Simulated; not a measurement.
C (P6/mmm, No. 191): the end point of a relaxation with DFT, RPBE, plane waves (420 eV) with PAW, scalar-relativistic; the starting structure was generated, so it need not be a known form of this composition.

Space group P6/mmm (No. 191). a = 7.370 Å, b = 7.370 Å, c = 1.289 Å, α = 90.00°, β = 90.00°, γ = 120.00°
```csv
atom,site,symmetry,x,y,z
C,1a,6/mmm,0.0000,0.0000,0.0000
C,2d,-6m2,0.3333,0.6667,0.5000
```

What will an iDPC-like image along [101] show? Simulated as the projected potential of neutral atoms (B = 0.5 Å²) blurred by a 0.50 Å probe, the thin-sample limit of integrated differential phase contrast.

Answer. The columns repeat on a centred rectangular net of 1.27 × 12.76 Å (plane group c2mm). All columns are alike (C). The shortest distance between visible columns is 1.27 Å in projection. Along the beam the structure repeats every 7.48 Å (by the cell; the image doesn't show it).

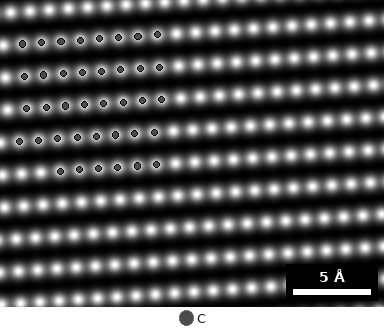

The simulated image, with the columns of the model marked in one corner.

Cost: the RPBE relaxation behind this (3 atoms in its input) needed 30 s (wall time) on 2 threads of AMD EPYC 9R45 (Zen 5). Launch command: `dft run input.yaml --threads 2 --pin off --max-ram 5120MiB --backend cpu --events-out ev --progress --plain --runs-dir out`. The host was shared, so the time is rough. The program was a development build.
